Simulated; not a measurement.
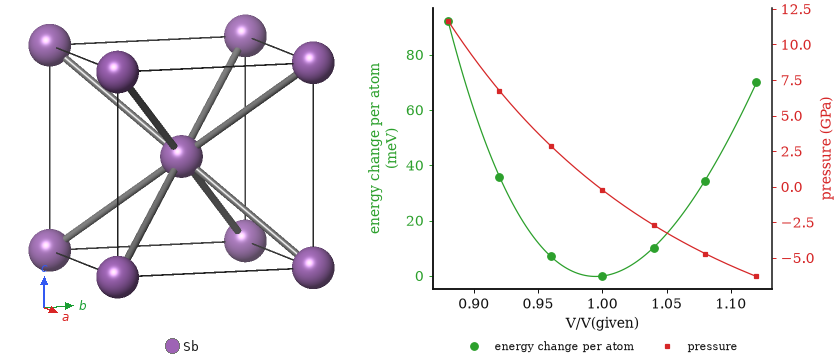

The figure shows the energy change per atom and pressure against V/V(given) for Sb, space group Im-3m (No. 229). The conventional cell is drawn beside the plot.

Cell as given: a = 3.213 Å, b = 3.213 Å, c = 3.213 Å, α = 109.47°, β = 109.47°, γ = 109.47°; 1 atom.

Computed with an electronic-structure code: plane-wave DFT, scalar-relativistic PAW made under PBE with cores redone for the functional, no dispersion; the given relaxed cell is scaled uniformly, energy at zero smearing counts from the unscaled cell, pressure at the given Fermi-Dirac smearing is positive in compression. Level: LDA, no spin polarisation.

wave cutoff 420 eV; smearing width 0.1 eV; k mesh 13×13×13.

V(given) is 25.52 Å³/atom.

Give the fitted equation-of-state parameters.

Answer. A third-order Birch–Murnaghan fit gives V0 = 25.39 Å³/atom, B0 = 69.7 GPa and B′ = 4.6.

What does the pressure do across the range?

Answer. It falls from 11.67 GPa at V/V(given) 0.88 to −6.31 GPa at 1.12, and changes sign near 1.00.

Run times: 7 timed runs behind this took 0.91 to 1.3 s of wall time each (median 0.99 s), on 2 threads of Arm Neoverse V1. Launch command: `dft run input.yaml --threads 2 --pin off --max-ram 5120MiB --backend cpu --events-out ev --progress --plain --runs-dir out`. The hosts were shared, and the program was a development build.
